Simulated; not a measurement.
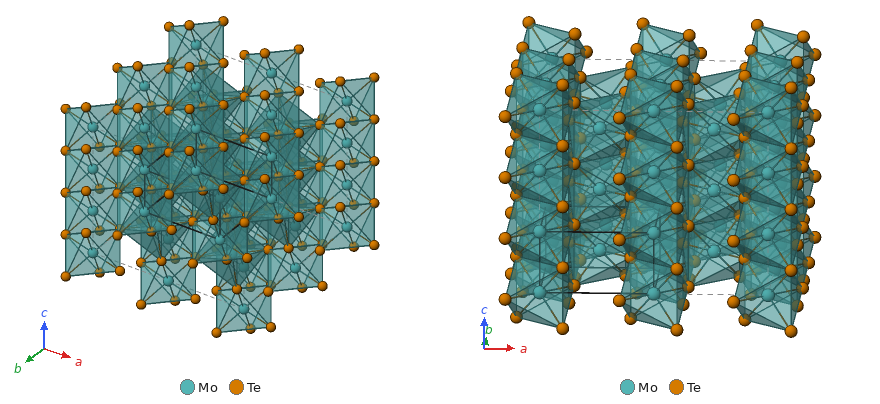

Polyhedra are drawn about Mo (bonds: Mo–Te below 3 Å); other atoms are plain spheres. Two views of the same piece.

Te2Mo (space group P4_2/mnm, No. 136): the input geometry of an electronic-structure calculation (not necessarily at equilibrium); the starting structure was generated, so it need not be a known form of this composition.

> What figure surrounds each Mo atom, and what does it share with the other drawn polyhedra?

Mo: MoTe6 octahedron, sharing corners with eight neighbours and edges with two neighbours.

> What is the connectivity of the polyhedra: isolated, groups, chains, layers or framework?

They form a three-dimensional framework of corner- and edge-sharing octahedra.

> How far apart are the centres of linked polyhedra?

Centre to centre across a shared corner: 5.03 Å; across a shared edge: 3.63 Å.

The PBE single point behind this (6 atoms in its input) needed 6.4 s of wall time on 4 threads of Arm Neoverse N1, with a peak memory of 0.58 GiB. The host was shared, so the time is rough. The program was a development build.
